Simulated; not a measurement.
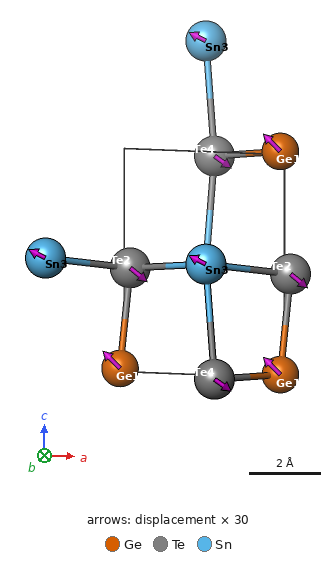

This is a relaxation of a crystal of SnGeTe₂ (built on the rhombohedral host type). The starting structure is drawn; purple arrows show the displacements (the part carried along by the change of the cell is left out), magnified 30 times.

A ball-and-stick model of the cell of the calculation, seen along the b axis.

All numbers below come from an electronic-structure code, DFT, r2SCAN, plane waves, PAW. Settings: plane-wave cutoff 500 eV; k-point mesh 6 × 6 × 4; occupations fermi dirac; smearing width 0.02 eV; no spin polarisation; cell and atoms relaxed; force threshold 0.005 eV/Å.

Question: What happened in the run?

Answer: Ge1 moves most relative to the cell: 0.024 Å along [−3 0 2]. By element the largest moves are Ge 0.024 Å, Te 0.022 Å, Sn 0.019 Å. The volume changes by −1.0 %, with a 4.545 → 4.556 Å (+0.2 %), b 4.363 → 4.327 Å (−0.8 %), c 6.322 → 6.303 Å (−0.3 %), β 92.2° → 93.2°. Among the contacts that change: Ge1–Te2 2.864 → 2.823 Å, Te2–Sn3 3.061 → 3.027 Å, Ge1–Te4 2.875 → 2.842 Å, Sn3–Te4 3.074 → 3.043 Å. The space group stays Pm (No. 6). The energy falls by 2.5 meV per atom in 4 accepted moves (5 points after the start). Largest force component: 0.14 eV/Å at the start, 0.0036 eV/Å at the end. The pressure goes from −0.84 to −0.01 GPa. The SCF was repeated once at an unchanged geometry on a basis and grid sized afresh for the cell, which shifted the energy by less than 0.05 meV per atom at most.

Run time: the r2SCAN relaxation behind this (4 atoms in its input) took 70 s (wall time) on 4 threads of Arm Neoverse V1, with a peak memory of 0.78 GiB. Command: `dft run input.yaml --threads 4 --pin off --max-ram 6451MiB --backend cpu --events-out ev --progress --plain --runs-dir out`. The machine was shared, so the time is rough. The program was a development build.
